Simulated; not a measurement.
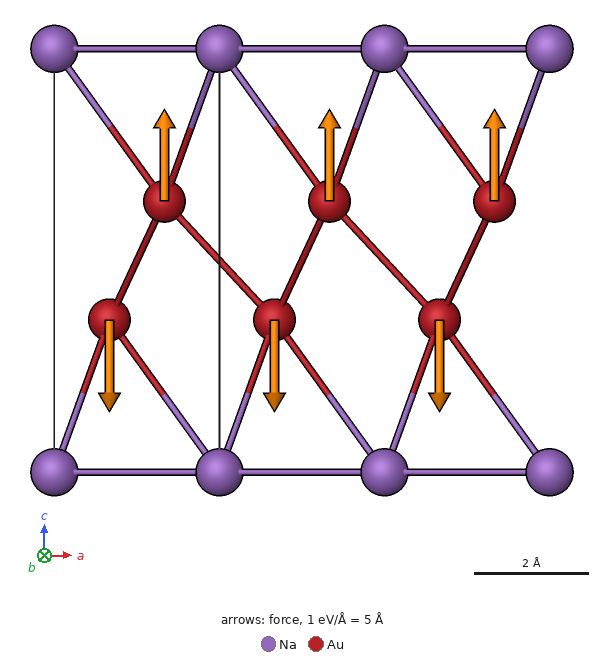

Starting geometry of crystalline NaAu₂ (a generated structure, set up in P-3m1) (coarse preliminary run) with the computed forces as orange arrows. A ball-and-stick model of the cell of the calculation, repeated 3 × 1 × 1 with one cell outlined, seen along the b axis.

Level of theory: DFT PBE, scalar-relativistic, plane waves, PAW.

The input:
```yaml
crystal:
  lattice:
    - [3.3503224, 0.0, 0.0]
    - [-1.6751612, 2.90146431, 0.0]
    - [0.0, 0.0, 7.44276452]
  atoms:
    - { symbol: Na, position: [0.0, 0.0, 0.0] }
    - { symbol: Au, position: [0.33333333, 0.66666667, 0.36021078] }
    - { symbol: Au, position: [0.66666667, 0.33333333, 0.63978922] }
basis:
  ecutwfc: 420
kpoints:
  mp_grid: { grid: [6, 6, 4] }
hamiltonian:
  xc: pbe
scf:
  occupations: { method: gaussian, width: 0.1 }
  lower_state_search: "off"
output:
  forces: true
  stress: true
  eigenvalues: true
relax:
  adjacent_minimum: "off"
  f_tol: 0.04
  max_steps: 70
  cell: { stress_tol: 0.4 }
```

Command:
```bash
dft run input.yaml --threads 1 --pin off --max-ram 2048MiB --backend cpu --events-out ev --progress --plain --runs-dir out
```

Is this structure relaxed? If not, where do the atoms go?

Answer. It isn't relaxed: the largest force vector, on Au atoms, is 0.33 eV/Å. The atoms end up moving mostly along the starting forces (cosine between the two patterns 1.00). The largest moves relative to the cell, 0.18 Å, are those of Au2 and Au3. Au3 goes along +c. Na stays in place. The drawn cell changes as follows: a = b 3.350 → 3.022 Å (−9.8 %), c 7.443 → 7.284 Å (−2.1 %); the volume changes by −20.4 %. Some distances before and after: Au2–Au2 3.350 → 3.022 Å, Na1–Na1 3.350 → 3.022 Å, Na1–Au2 3.306 → 3.004 Å, Au2–Au3 2.841 → 2.962 Å. Bond angles that change, for instance: Au3–Au2–Au3 72.3° → 61.3°, Na1–Au2–Au3 172.9° → 179.4°, Na1–Au2–Au3 113.3° → 119.1°. The space group stays P-3m1 (No. 164). The energy falls by 155 meV per atom in 5 accepted moves (6 points after the start). The largest force component goes from 0.33 to 0.00049 eV/Å. The pressure goes from −5.62 to −0.02 GPa. The SCF was repeated once at an unchanged geometry on a basis and grid sized afresh for the cell, which shifted the energy by 0.8 meV per atom at most.

The PBE cell relaxation behind this (3 atoms in its input) took 14 s on one thread of Arm Neoverse V2, with a peak memory of 0.35 GiB. The host was shared, and the program was a development build.
